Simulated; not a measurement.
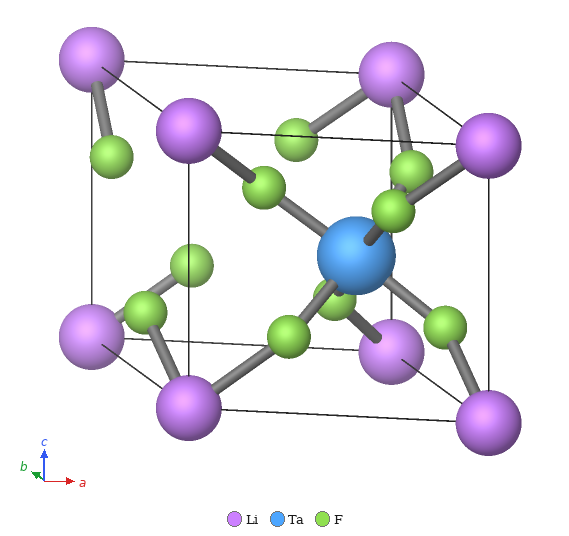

The structure above is drawn in ball-and-stick style and viewed slightly off an axis. The parallelepiped is the conventional unit cell. Cell: a = 5.13 Å, b = 5.13 Å, c = 4.80 Å, α = 90.00°, β = 90.00°, γ = 120.00°.

Its origin is a structure type filled with these elements by a generator (whether the compound takes this form wasn't checked). Earlier steps of the study may have refined or changed the cell and positions. It went into a calculation with the program.

Question: Explain the picture.

Answer: The structure is one of LiTaF6. The symmetry is that of P312 (No. 149), on a primitive hexagonal lattice. One cell contains 1 Li, 1 Ta, 6 F, 8 atoms in all. Li bonds to six F in a distorted octahedral arrangement at about 2.1 Å. Ta is coordinated by six F in a distorted octahedral arrangement at about 1.9 Å. The neighbours of F is one Li and one Ta in a bent arrangement (about 2.1 Å to Li, 1.9 Å to Ta). With all bonds counted the structure is a three-dimensional framework. Leaving out the bonds to Li, what remains is separate TaF6 groups.

Setup: DFT r2SCAN, scalar-relativistic, plane waves, PAW; 500 eV cutoff, k-point mesh 6×6×6, Gaussian smearing of 0.02 eV, no spin polarisation.

Question: Classify it as metallic or gapped, with the value.

Answer: An insulator at this level, with a gap of 6.87 eV, indirect.

Question: What charge does Bader's analysis assign to each element?

Answer: Li +0.94 e; Ta +3.30 e; F -0.71 e.

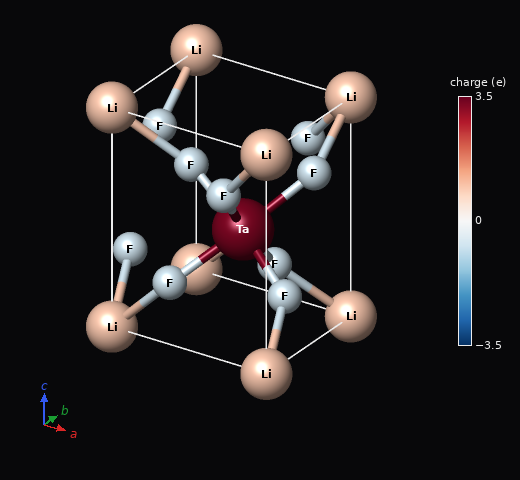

The atoms coloured by those charges. The run's cell of 8 atoms is drawn.

Question: Is the structure relaxed at this level of theory?

Answer: No. The largest force is 0.37 eV/Å, on F. The pressure is -4.1 GPa, so the cell would contract.

Time and hardware: the r2SCAN single point behind this (8 atoms in its input) took 68 s of wall time on 4 threads of Arm Neoverse V1, with a peak memory of 0.97 GiB. Launch command: `dft run input.yaml --threads 4 --pin off --max-ram 8192MiB --backend cpu --events-out ev --progress --plain --runs-dir out`. The host was shared, so the time is rough. The program was a development build.
